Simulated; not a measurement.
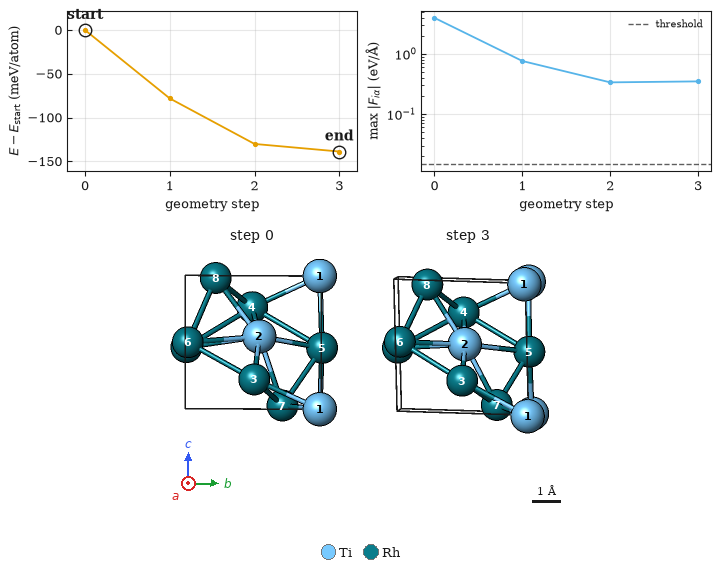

First and last geometry of a relaxation of a crystal of TiRh3 (built on the A15_223 type) (coarse preliminary run), with the history of the run. A ball-and-stick model of the cell of the calculation, seen along the a axis.

Case: A15 type (Pm-3n, No. 223); cell x1, atoms moved at random (sigma 0.1 Å) and cell strained at random (1.5 %), then relaxed without symmetry.

Level of theory: DFT PBE, scalar-relativistic, plane waves, PAW.

The input:
```yaml
crystal:
  lattice:
    - [4.9088853552, -0.0376916139, -0.0009279578]
    - [-0.0376916139, 5.018372972, -0.013771078]
    - [-0.0009279578, -0.013771078, 4.9286059961]
  atoms:
    - { symbol: Ti, position: [0.003022652, 0.9908252152, 0.0012670959] }
    - { symbol: Ti, position: [0.5121740455, 0.5445885489, 0.5443507823] }
    - { symbol: Rh, position: [0.9913707053, 0.5074249414, 0.2218484059] }
    - { symbol: Rh, position: [1.0199412059, 0.49319846, 0.7641503044] }
    - { symbol: Rh, position: [0.247018802, 0.0074890465, 0.461420683] }
    - { symbol: Rh, position: [0.7468134145, 0.0176381128, 0.4981191641] }
    - { symbol: Rh, position: [0.4916968581, 0.7154626476, 0.0272752722] }
    - { symbol: Rh, position: [0.4879623167, 0.2233730276, 0.9815682921] }
basis:
  ecutwfc: 420
kpoints:
  mp_grid: { grid: [6, 6, 6] }
hamiltonian:
  xc: pbe
scf:
  occupations: { method: gaussian, width: 0.1 }
output:
  forces: true
  stress: true
  eigenvalues: true
relax:
  adjacent_minimum: "off"
  f_tol: 0.015
  max_steps: 120
  cell: { stress_tol: 0.15 }
```

Command:
```bash
dft run input.yaml --threads 1 --pin off --max-ram 2560MiB --backend cpu --events-out ev --progress --plain --runs-dir out
```

What do the curves and the structures tell?

The run was cut off at its time limit before it had confirmed the relaxation, so the last structure need not be the relaxed one. After 3 geometry steps the energy has fallen by 139 meV per atom. Largest force component: 4 eV/Å at the start, 0.35 eV/Å at the end. Pressure: −0.34 GPa at the start and 0.74 GPa at the end. The largest moves relative to the cell, 0.26 Å, are those of Rh3 and Rh4. Rh3 goes roughly along [−2 0 1]. Largest moves by element: Rh 0.26 Å, Ti 0.21 Å. The volume changes by −1.9 %, with a 4.909 → 5.038 Å (+2.6 %), b 5.019 → 4.870 Å (−3.0 %), c 4.929 → 4.883 Å (−0.9 %), α 90.3° → 93.1°, β 90.0° → 92.1°, γ 90.9° → 94.6°. Near-neighbour distances that change, for instance: Rh4–Rh7 3.118 → 3.577 Å, Rh3–Rh8 3.077 → 3.462 Å, Ti2–Rh7 2.528 → 2.846 Å, Rh3–Rh7 2.824 → 3.121 Å. The space group stays P1 (No. 1).

| step | E − E(0), meV/atom | largest force component, eV/Å | pressure, GPa | volume, Å³/atom |
| --- | --- | --- | --- | --- |
| 0 | 0.00 | 3.9571 | -0.34 | 15.176 |
| 1 | -78.13 | 0.7606 | 7.97 | 14.388 |
| 2 | -130.15 | 0.3360 | 1.81 | 14.811 |
| 3 | -138.82 | 0.3489 | 0.74 | 14.894 |

Time and hardware: the PBE cell relaxation behind this (8 atoms in its input) was stopped at its time limit after 6.9 min of wall time on one thread of Arm Neoverse V2, with a peak memory of 0.92 GiB. The host was shared with other jobs. The program was a development build.
